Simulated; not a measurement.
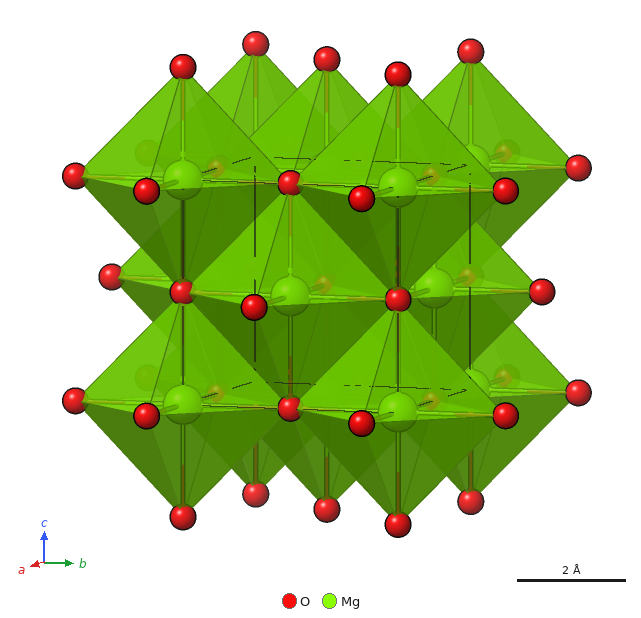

A polyhedral picture of a crystal structure, seen slightly off an axis. The wireframe shows the drawn cell (a repeat of the simulation cell). Some neighbours outside the box are added.

MgO, a = 4.204 Å, b = 4.204 Å, c = 4.204 Å, α = 90.00°, β = 90.00°, γ = 90.76°. Strictly the space group is Immm (No. 71, within 0.01 Å). It is a distorted form of a face-centred cubic structure, space group Fm-3m (No. 225) within 0.25 Å: rock salt (NaCl type). The cell started as a structure type filled with these elements by a generator (whether the compound takes this form wasn't checked). The cell was then strained or its atoms displaced on purpose. It was run through an electronic-structure code as a DFT input.

This one geometry was computed with an electronic-structure code (DFT, plane waves, PAW) at three levels of theory: PBE, r2SCAN and HSE06. It was relaxed with r2SCAN and then strained.

Which level gives the highest pressure at this volume, and what does that say about its equilibrium volume?

Highest: PBE (5.6 GPa), which points to the largest equilibrium volume. Lowest, with the smallest volume: r2SCAN (0.0 GPa) and HSE06 (-0.3 GPa). Levels within 0.5 GPa of each other can't be told apart.

How does the band gap change with the level of theory?

PBE: a gap of 4.74 eV, direct; r2SCAN: a gap of 5.63 eV, direct; HSE06: a gap of 6.49 eV, direct.

Collect the results in a table.

| level | cutoff (eV) | k-mesh of the run's cell | gap (eV) | pressure (GPa) |
| --- | --- | --- | --- | --- |
| PBE | 420 | 10×10×10 | 4.74 | 5.6 |
| r2SCAN | 500 | 10×10×10 | 5.63 | 0.0 |
| HSE06 | 420 | 8×8×8 | 6.49 | -0.3 |

Gaps are taken on the k-mesh, the band path or extra points of each run.

Wall time of the runs with 2 atoms in the input: PBE single point, 1 s; r2SCAN single point, 2.1 s; HSE06 single point, 18 s. They ran on 4 threads (processor not recorded). Each time covers all that its run computed. The program was a development build.
